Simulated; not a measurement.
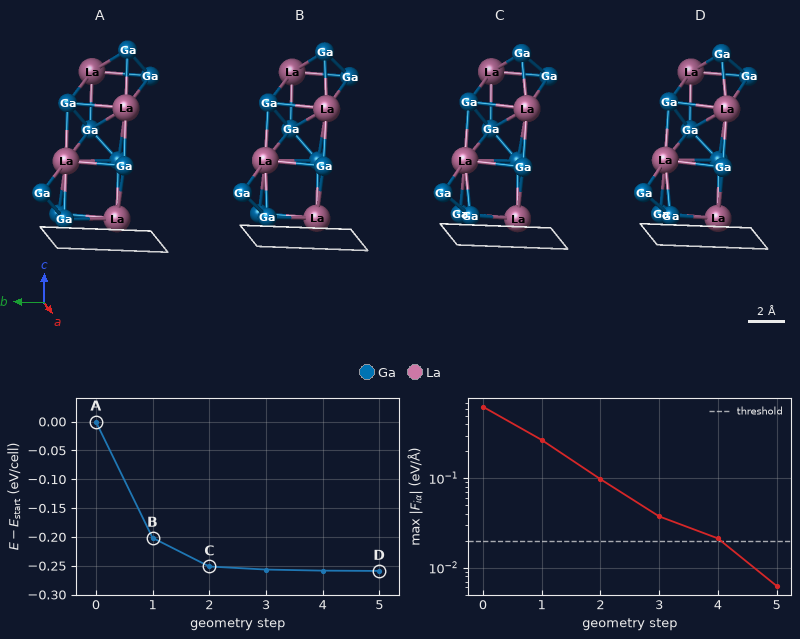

Frames of a relaxation of a slab of composition LaGa$_{2}$ (cut from the P6/mmm phase), marked on the history of the run. The picture is a ball-and-stick view of the cell of the calculation, outlined in the plane, without the vacuum, seen from a free direction.

The slab is the (1 0 1) face of LaGa2.

All numbers below come from an electronic-structure code, DFT PBE, scalar-relativistic, plane waves, PAW. Set-up: plane-wave cutoff 420 eV; k-point mesh 9 × 6 × 1; occupations gaussian; smearing width 0.1 eV; no spin polarisation; dipole correction; atoms relaxed in a fixed cell; force threshold 0.02 eV/Å; at most 60 steps.

Describe the path.

Over 5 geometry steps the energy falls by 0.259 eV per cell of the calculation. Largest force component: 0.63 eV/Å at the start, 0.0063 eV/Å at the end. The largest moves relative to the layer's centre, 0.39 Å, are those of Ga atoms. Largest moves by element: Ga 0.39 Å, La 0.08 Å. The cell stays as it was. Among the contacts that change: Ga–La 3.351 → 3.613 Å, Ga–La 3.351 → 3.123 Å, Ga–La 3.351 → 3.239 Å, Ga–La 3.351 → 3.282 Å. Among the angles between lasting bonds that change: Ga–Ga–La 138.3° → 149.2°, La–Ga–La 80.5° → 88.0°, Ga–Ga–La 68.1° → 63.9°. The run took 15 min on 2 threads of Arm Neoverse V1, with other jobs on the host, peak memory 1.7 GiB. From step 0 to 1: Ga atoms move most (0.19 Å), energy −0.201 eV per cell of the calculation. From step 1 to 2: Ga atoms move most (0.19 Å), energy −49.7 meV per cell of the calculation. From step 2 to 5: Ga atoms move most (0.06 Å), energy −7.7 meV per cell of the calculation.

| step | E − E(0), meV/atom | largest force component, eV/Å |
| --- | --- | --- |
| 0 | 0.00 | 0.6298 |
| 1 | -16.79 | 0.2681 |
| 2 | -20.93 | 0.0978 |
| 3 | -21.37 | 0.0375 |
| 4 | -21.53 | 0.0213 |
| 5 | -21.57 | 0.0063 |
